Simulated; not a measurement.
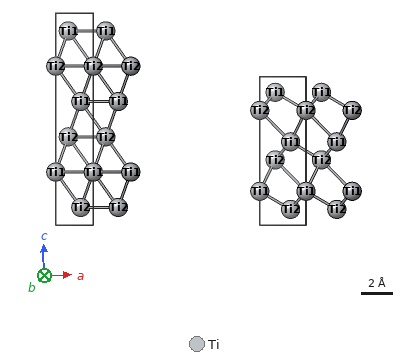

Two geometries of solid Ti (built on the grey arsenic (A7)_166 type) (coarse preliminary run), drawn at one scale. One is the start of a relaxation, the other its converged end. The picture is a ball-and-stick view of the conventional cell (3 times the calculation's cell), repeated 2 × 1 × 1 with one cell outlined, seen along the b axis. Lengths and directions refer to the drawn axes.

The calculation used DFT PBEsol, scalar-relativistic, plane waves, PAW. Set-up: plane-wave cutoff 420 eV; k-point mesh 6 × 6 × 6; occupations gaussian; smearing width 0.1 eV; no spin polarisation; cell and atoms relaxed; force threshold 0.04 eV/Å; at most 70 steps.

### Which geometry has the lower energy?

The left one is the relaxed one. Case: grey arsenic (A7) type (R-3m, No. 166). The largest moves relative to the cell, 0.32 Å, are those of Ti1 and Ti2. Ti1 goes along +c. The drawn cell changes as follows: a = b 3.539 → 2.872 Å (−18.9 %), c 9.843 → 14.046 Å (+42.7 %); the volume changes by −6.0 %. Near-neighbour distances that change, for instance: Ti1–Ti1 3.539 → 2.872 Å, Ti1–Ti2 2.369 → 2.869 Å, Ti1–Ti2 (another image) 2.917 → 2.868 Å. Bond angles that change, for instance: Ti2–Ti1–Ti2 96.7° → 60.1°, Ti2–Ti1–Ti2 93.4° → 119.9°, Ti2–Ti1–Ti2 164.8° → 180.0°. The space group (tolerance 0.01 Å) goes from R-3m (No. 166) to Fm-3m (No. 225). Over 13 accepted moves (16 points after the start) the energy falls by 2.257 eV per cell of the calculation. The largest force component goes from 3.1 to 0.00091 eV/Å. The pressure goes from −1.61 to 0.11 GPa. The line search rejected the trial step at point 9 of the run, counted from 0. At 2 points the geometry stayed and the basis and grid were re-selected for the new cell (energy shift of 0.155 eV per cell of the calculation at most each time). The run took roughly 15 core-seconds on a shared host.
